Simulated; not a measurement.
The calculation's input:

```
crystal:
  lattice:
    - [0.0, 2.6211632716, 2.8336900234]
    - [2.6211632716, 0.0, 2.8336900234]
    - [2.6211632716, 2.6211632716, 0.0]
  atoms:
    - { symbol: Ac, position: [0.0, 0.0, 0.0] }
basis:
  ecutwfc: 600
  ecutrho_ratio: 5
kpoints:
  mp_grid: { grid: [14, 14, 14] }
hamiltonian:
  xc: pbe
scf:
  occupations: { method: gaussian, width: 0.15 }
output:
  forces: true
  stress: true
  eigenvalues: true
  write_density: true
  write_potential: true
  elf: true
  volumetric_format: npy
```

Launched as:

```sh
dft run input.yaml --threads 2 --pin off --max-ram 5120MiB --backend cpu --events-out ev --progress --plain --runs-dir out
```

Below, planes, directions and counts refer to the conventional cell (a = 3.71 Å, b = 3.71 Å, c = 5.67 Å, α = 90.00°, β = 90.00°, γ = 90.00°).

Space group I4/mmm; changed on purpose from its base cell (normal strain along x -0.0750, normal strain along y -0.0750); computed pressure about 5 GPa in this cell; computed without spin polarisation.

Theory: DFT PBE, scalar-relativistic, plane waves, PAW.

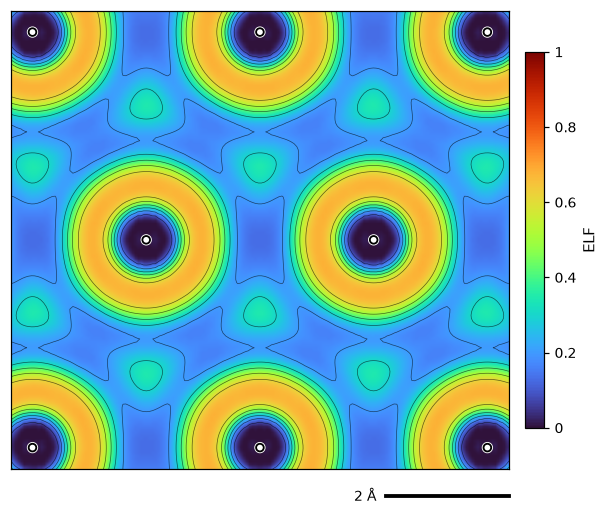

Ac. ELF on the (011̄) plane of the conventional cell. Circles mark the nuclei in the plane (Ac).

Read the bonding off the picture.

Answer. Atoms in the plane: Ac.
Ac–Ac (3.71 Å): the ELF is about 0.15 at the midpoint (no localised pair shows between them).
Ac–Ac (3.86 Å): the ELF is about 0.15 at the midpoint; no shared electron pair shows on this line.
The features right at Ac lie inside the PAW spheres, where the map follows smoothed inner orbitals and isn't to be read closely.

Time and hardware: the PBE single point behind this took 7.7 s of wall time on 2 threads of Arm Neoverse V2, with a peak memory of 0.54 GiB. The host was shared, and the program was a development build.
